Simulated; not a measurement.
## Two runs on SrTe

System: SrTe (Pm-3m, 2 atoms in the cell).
Method of the first run: DFT, PBE, all-electron LAPW, spin-orbit coupling.

Text and figures count atoms from 1; the logs count them from 0 in places.

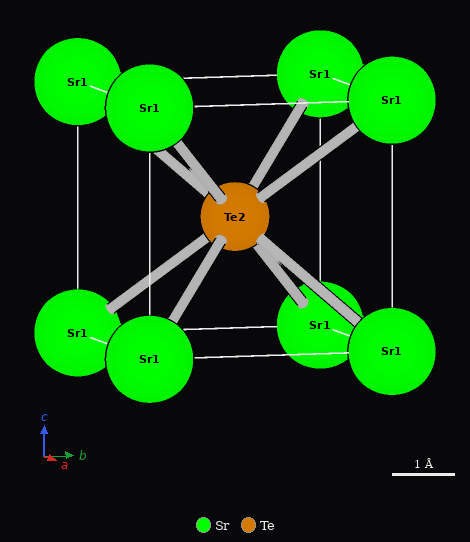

Fig. 1: The structure as given in the input (ball-and-stick view of the cell of the calculation, seen slightly off an axis; atoms are numbered from 1 in the order of the input). Near neighbours in the crystal (not all of them lie inside the picture): Sr has 8 Te at 3.54 Å; Te has 8 Sr at 3.54 Å.

Input, the first run:
```yaml
crystal:
  lattice:
    - [4.0857896372, 0.0, 0.0]
    - [0.0, 4.0857896372, 0.0]
    - [0.0, 0.0, 4.0857896372]
  atoms:
    - { symbol: Sr, position: [0.0, 0.0, 0.0] }
    - { symbol: Te, position: [0.5, 0.5, 0.5] }
kpoints:
  mp_grid: { grid: [7, 7, 7] }
  band_path:
    path:
      - [0.0, 0.0, 0.0]
      - [0.0, 0.5, 0.0]
      - [0.5, 0.5, 0.0]
      - [0.0, 0.0, 0.0]
      - [0.5, 0.5, 0.5]
      - [0.0, 0.5, 0.0]
      - [0.5, 0.5, 0.5]
      - [0.5, 0.5, 0.0]
    npoints: 8
scf:
  occupations: { method: tetrahedron }
  n_extra_bands: 4
hamiltonian:
  xc: pbe
  pseudopotentials: { kind: all_electron, lapw: { basis_error: 0.0005 } }
output:
  forces: true
  stress: true
  eigenvalues: true
magnetization:
  noncollinear: true
  spin_orbit: true
```

Command:
```bash
dft run input.yaml --threads 1 --pin off --max-ram 2048MiB --backend cpu --events-out ev --progress --plain --runs-dir out
```

Hardware: 1 thread of Arm Neoverse V1, 24 GiB of memory available, shared host.

Output, shortened to warnings, some set-up lines, iterations and results (the first run):
```
Warning: output.forces, output.stress, relax.cell or npt_langevin: where a Kohn–Sham band that disperses or a degenerate level is filled in part under the method tetrahedron, the forces or the stress that this run publishes need not agree with its energy (scf.occupations.method in the input reference, under Limitations); prefer a smearing scheme for the forces or the stress
Basis set: ecut = 131.55839606780455 eV, 251 PW (Γ), exchange–correlation at level 2
Symmetry: 48 space group operations + 48 with time reversal
k-points: 20 of 343
Initial density: superposition of atomic densities (chi_scale 0.1, normalization cell, long waves kept (reshape's long-wave potential 0.00 eV rms))
[...]
SCF iter   1: F=—  HF=-271478.341281 eV  |F-HF|=—  |Δ(HF+E_count)|=         —  Δρ=1.51e-2  dr2=4.48e-1  dr2_m=0.00e0 (ungated)  ethr=1.02e-3  |M|=0.00e0 ∫|m|=0.00e0 μB  …
SCF iter   2: F=—  HF=-271478.268412 eV  |F-HF|=—  |Δ(HF+E_count)|=   7.29e-2  Δρ=1.14e-2  dr2=2.60e-1  dr2_m=0.00e0 (ungated)  ethr=1.02e-3  |M|=0.00e0 ∫|m|=0.00e0 μB  …
SCF iter   3: F=—  HF=-271478.225324 eV  |F-HF|=—  |Δ(HF+E_count)|=   4.31e-2  Δρ=4.27e-3  dr2=3.96e-2  dr2_m=0.00e0 (ungated)  ethr=5.90e-4  |M|=0.00e0 ∫|m|=0.00e0 μB  …
SCF iter   4: F=—  HF=-271478.232617 eV  |F-HF|=—  |Δ(HF+E_count)|=         —  Δρ=6.99e-4  dr2=2.10e-4  dr2_m=0.00e0 (ungated)  ethr=4.77e-7  |M|=0.00e0 ∫|m|=0.00e0 μB  …
SCF iter   5: F=—  HF=-271478.230978 eV  |F-HF|=—  |Δ(HF+E_count)|=   1.64e-3  Δρ=2.61e-4  dr2=4.71e-5  dr2_m=0.00e0 (ungated)  ethr=4.77e-7  |M|=0.00e0 ∫|m|=0.00e0 μB  …
SCF iter   6: F=—  HF=-271478.231016 eV  |F-HF|=—  |Δ(HF+E_count)|=   3.72e-5  Δρ=1.08e-4  dr2=7.91e-6  dr2_m=0.00e0 (ungated)  ethr=1.07e-7  |M|=0.00e0 ∫|m|=0.00e0 μB  …
SCF iter   7: F=—  HF=-271478.231021 eV  |F-HF|=—  |Δ(HF+E_count)|=   5.80e-6  Δρ=2.56e-5  dr2=7.69e-7  dr2_m=0.00e0 (ungated)  ethr=1.80e-8  |M|=0.00e0 ∫|m|=0.00e0 μB  …
SCF iter   8: F=—  HF=-271478.231021 eV  |F-HF|=—  |Δ(HF+E_count)|=   3.82e-7  Δρ=9.67e-6  dr2=1.23e-7  dr2_m=0.00e0 (ungated)  ethr=1.75e-9  |M|=0.00e0 ∫|m|=0.00e0 μB  …
SCF iter   9: F=-271478.231021 eV  HF=-271478.231021 eV  |F-HF|=1.51e-9  |Δ(HF+E_count)|=   7.68e-8  Δρ=2.93e-6  dr2=1.06e-8  dr2_m=0.00e0 (ungated)  ethr=2.80e-10  …
SCF 1 converged in 9 iterations: F = -271478.231021 eV  dr2 = 1.06e-8
NSCF: frozen V_eff on 57 k-points
SCF converged after 9 iterations
Stability not checked: this state was not tested for a lower state beside it, because cold or Methfessel-Paxton smearing, or corrected tetrahedra, fill the levels in a way that the test cannot read (fill_not_monotonic; see scf.lower_state_search)
Magnetization: |M| = 0.0000 μB,  M = (+0.0000, +0.0000, +0.0000) μB
Absolute magnetization: 0.0000 μB (∫|m|)
  site 0: m = (+0.0000, +0.0000, +0.0000) μB, |m| = 0.0000 μB  (R = 1.73 Å)
  site 1: m = (+0.0000, +0.0000, +0.0000) μB, |m| = 0.0000 μB  (R = 1.80 Å)
Free energy (F): -271478.231021 eV
Harris-Foulkes:  -271478.231021 eV  (|F-HF|=1.51e-9)
Internal energy: -271478.231021 eV  (E = F + TS)
E sigma→0 (E₀):  -271478.231021 eV
Fermi energy:    10.313337 eV
--- Per-component energies (eV) ---
  E_band       = -2312.822950
  E_kinetic    = 284710.101225
  E_xc         = -7659.246758
  E_electrostatic = -548529.085488  (all electrons and nuclei)
  E_smearing   = -0.000000  (= −TS)
  E_closure    = 0.000000  (closes the sum)
  E_atoms      = -271470.436386  (free atoms, spherical and without spin; not in F)
  Σ components = -271478.231021   (vs F -271478.231021, Δ=0.00e0)
  Basis errors (estimates in eV, not in F): energy 1.7e-4 per atom: plane waves 1.4e-4 (7.3e-5 summed), levels above the bands 0.0e0, relativity 4.4e-8, radial functions 2.5e-5, core shells 6.7e-7; eigenvalues (radial functions only) 9.4e-7; not estimated: angular momenta, meshes, grids; target …
--- Forces (eV/Å), atoms counted from 1 ---
  atom   1  Sr    -0.00000000     0.00000000    -0.00000000
  atom   2  Te    -0.00000000     0.00000000     0.00000000
  max |Σ_I F_I| component: 3.63e-29 eV/Å
--- Stress (GPa, compression-positive) ---
        0.019835      -0.000000      -0.000000
       -0.000000       0.019835       0.000000
       -0.000000       0.000000       0.019835
  P = ⅓ Tr σ = 0.0198 GPa (0.198 kbar)
```

The input of the second run differs as follows (lines with − go, lines with + come):
```diff
-  occupations: { method: tetrahedron }
-  n_extra_bands: 4
+  occupations: { method: fermi_dirac, width: 0.02 }
```

Predict how the results change.

The energy doesn't change within 0.01 meV per atom. The SCF takes 8 iterations against 9.

Output, shortened to warnings, some set-up lines, iterations and results (the second run):
```
Basis set: ecut = 131.55839606780455 eV, 251 PW (Γ), exchange–correlation at level 2
Symmetry: 48 space group operations + 48 with time reversal
k-points: 20 of 343
Initial density: superposition of atomic densities (chi_scale 0.1, normalization cell, long waves kept (reshape's long-wave potential 0.00 eV rms))
[...]
SCF iter   1: F=—  HF=-271478.341287 eV  |F-HF|=—  |Δ(HF+E_count)|=         —  Δρ=1.51e-2  dr2=4.48e-1  dr2_m=0.00e0 (ungated)  ethr=1.02e-3  |M|=0.00e0 ∫|m|=0.00e0 μB  …
SCF iter   2: F=—  HF=-271478.264000 eV  |F-HF|=—  |Δ(HF+E_count)|=   7.73e-2  Δρ=1.11e-2  dr2=2.45e-1  dr2_m=0.00e0 (ungated)  ethr=1.02e-3  |M|=0.00e0 ∫|m|=0.00e0 μB  …
SCF iter   3: F=—  HF=-271478.225012 eV  |F-HF|=—  |Δ(HF+E_count)|=   3.90e-2  Δρ=3.90e-3  dr2=3.23e-2  dr2_m=0.00e0 (ungated)  ethr=5.56e-4  |M|=0.00e0 ∫|m|=0.00e0 μB  …
SCF iter   4: F=—  HF=-271478.232217 eV  |F-HF|=—  |Δ(HF+E_count)|=         —  Δρ=6.01e-4  dr2=1.48e-4  dr2_m=0.00e0 (ungated)  ethr=3.37e-7  |M|=0.00e0 ∫|m|=0.00e0 μB  …
SCF iter   5: F=—  HF=-271478.230985 eV  |F-HF|=—  |Δ(HF+E_count)|=   1.23e-3  Δρ=2.00e-4  dr2=2.25e-5  dr2_m=0.00e0 (ungated)  ethr=3.36e-7  |M|=0.00e0 ∫|m|=0.00e0 μB  …
SCF iter   6: F=—  HF=-271478.231018 eV  |F-HF|=—  |Δ(HF+E_count)|=   3.33e-5  Δρ=7.43e-5  dr2=3.10e-6  dr2_m=0.00e0 (ungated)  ethr=5.12e-8  |M|=0.00e0 ∫|m|=0.00e0 μB  …
SCF iter   7: F=—  HF=-271478.231021 eV  |F-HF|=—  |Δ(HF+E_count)|=   2.85e-6  Δρ=1.89e-5  dr2=3.25e-7  dr2_m=0.00e0 (ungated)  ethr=7.04e-9  |M|=0.00e0 ∫|m|=0.00e0 μB  …
SCF iter   8: F=-271478.231021 eV  HF=-271478.231021 eV  |F-HF|=4.07e-10  |Δ(HF+E_count)|=   4.41e-8  Δρ=5.97e-6  dr2=5.07e-8  dr2_m=0.00e0 (ungated)  ethr=7.39e-10  …
SCF 1 converged in 8 iterations: F = -271478.231021 eV  dr2 = 5.07e-8
NSCF: frozen V_eff on 57 k-points
SCF converged after 8 iterations
Magnetization: |M| = 0.0000 μB,  M = (+0.0000, +0.0000, +0.0000) μB
Absolute magnetization: 0.0000 μB (∫|m|)
  site 0: m = (+0.0000, +0.0000, +0.0000) μB, |m| = 0.0000 μB  (R = 1.73 Å)
  site 1: m = (+0.0000, +0.0000, +0.0000) μB, |m| = 0.0000 μB  (R = 1.80 Å)
Free energy (F): -271478.231021 eV
Harris-Foulkes:  -271478.231021 eV  (|F-HF|=4.07e-10)
Internal energy: -271478.231021 eV  (E = F + TS)
E sigma→0 (E₀):  -271478.231021 eV
Fermi energy:    10.749417 eV
--- Per-component energies (eV) ---
  E_band       = -2312.821867
  E_kinetic    = 284710.109671
  E_xc         = -7659.247351
  E_electrostatic = -548529.093341  (all electrons and nuclei)
  E_smearing   = -0.000000  (= −TS)
  E_closure    = 0.000000  (closes the sum)
  E_atoms      = -271470.436386  (free atoms, spherical and without spin; not in F)
  Σ components = -271478.231021   (vs F -271478.231021, Δ=0.00e0)
  Basis errors (estimates in eV, not in F): energy 1.7e-4 per atom: plane waves 1.4e-4 (7.3e-5 summed), levels above the bands 1.2e-97, relativity 4.4e-8, radial functions 2.5e-5, core shells 6.7e-7; eigenvalues (radial functions only) 1.1e-6; not estimated: angular momenta, meshes, grids; target …
--- Forces (eV/Å), atoms counted from 1 ---
  atom   1  Sr     0.00000000    -0.00000000     0.00000000
  atom   2  Te    -0.00000000    -0.00000000     0.00000000
  max |Σ_I F_I| component: 6.03e-25 eV/Å
--- Stress (GPa, compression-positive) ---
        0.020104      -0.000000       0.000000
       -0.000000       0.020104       0.000000
        0.000000       0.000000       0.020104
  P = ⅓ Tr σ = 0.0201 GPa (0.201 kbar)
```

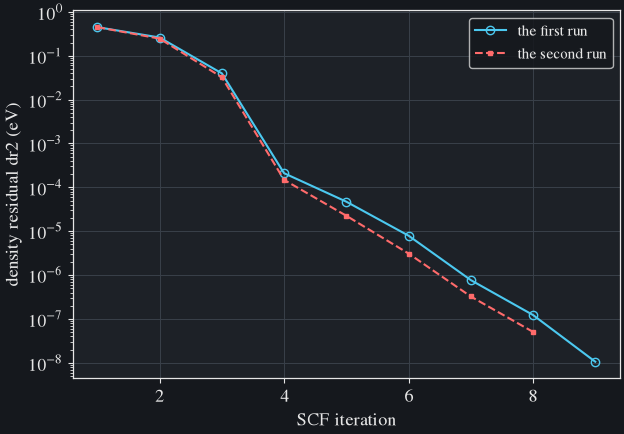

Fig. 2: Convergence of the two runs: density residual dr2 against the SCF iteration. The first run takes 9 iterations in all, and the second run takes 8.

The two runs side by side:

```tsv
quantity	the first run	the second run
outcome	converged	converged
free energy per atom (eV)	−135739.1155	−135739.1155
gap on the mesh (eV)	0.87	0.87
net moment of the cell (μB)	0.00	0.00
absolute moment of the cell (μB)	0.00	0.00
pressure (GPa)	0.02	0.02
largest force (eV/Å)	0.000	0.000
SCF iterations	9	8
irreducible k-points	20	20
plane waves at Γ	251	251
wall time (shared host)	70 s	79 s
```
